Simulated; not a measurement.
Given this structure:

```
CELL_PARAMETERS angstrom
7.57444 0.00000 0.00000
0.00000 7.57444 0.00000
0.00000 0.00000 7.57444
ATOMIC_POSITIONS crystal
Ce 0.25000 0.25000 0.25000
Ce 0.50000 0.00000 0.50000
Ru 0.12500 0.62500 0.12500
Ru 0.12500 0.87500 0.37500
Ru 0.37500 0.62500 0.37500
Ru 0.37500 0.87500 0.12500
Ce 0.25000 0.75000 0.75000
Ce 0.50000 0.50000 0.00000
Ru 0.12500 0.12500 0.62500
Ru 0.12500 0.37500 0.87500
Ru 0.37500 0.12500 0.87500
Ru 0.37500 0.37500 0.62500
Ce 0.75000 0.25000 0.75000
Ce 0.00000 0.00000 0.00000
Ru 0.62500 0.62500 0.62500
Ru 0.62500 0.87500 0.87500
Ru 0.87500 0.62500 0.87500
Ru 0.87500 0.87500 0.62500
Ce 0.75000 0.75000 0.25000
Ce 0.00000 0.50000 0.50000
Ru 0.62500 0.12500 0.12500
Ru 0.62500 0.37500 0.37500
Ru 0.87500 0.12500 0.37500
Ru 0.87500 0.37500 0.12500
```

> Describe what this structure looks like.

Formula: CeRu$_{2}$. Space group Fd-3m (No. 227), lattice face-centred cubic. Its structure type: cubic Laves phase (C15, MgCu₂ type). Content of the cell: 8 Ce, 16 Ru (Z = 8). Every Ce atom has twelve Ru and four Ce (3.14 Å to Ru, 3.28 Å to Ce) as neighbours. The coordination shell of Ru holds six Ce and six Ru (3.14 Å to Ce, 2.68 Å to Ru). The bonds build a three-dimensional framework.

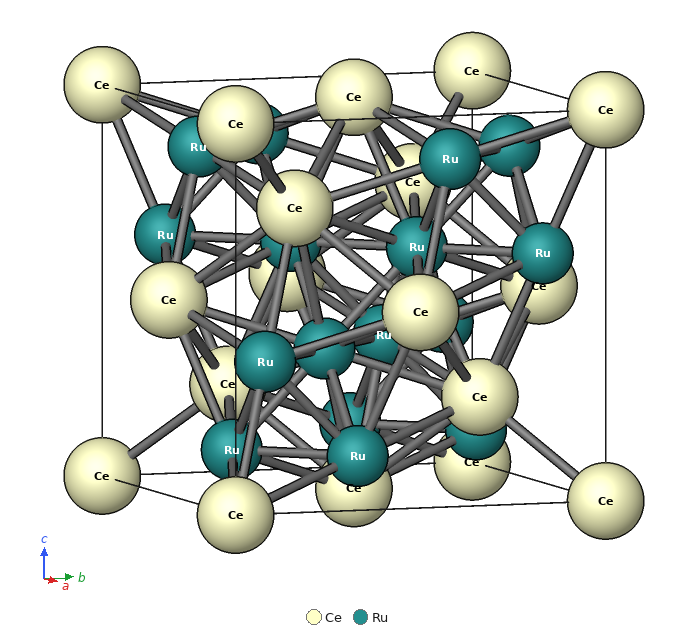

Drawn in the ball-and-stick manner and seen slightly off an axis. One conventional unit cell is framed, with atoms on its boundary repeated.

It derives from a structure type known for this compound. The cell was then strained or its atoms displaced on purpose. It went into a calculation with the program.

The PBE single point with spin-orbit coupling behind this (6 atoms in its input) took 2.9 min of wall time on 4 threads of Arm Neoverse V1, with a peak memory of 1.8 GiB. The command was `dft run input.yaml --threads 4 --pin off --max-ram 7168MiB --backend cpu --events-out ev --progress --plain --runs-dir out`. The host was shared with other jobs. The program was a development build.
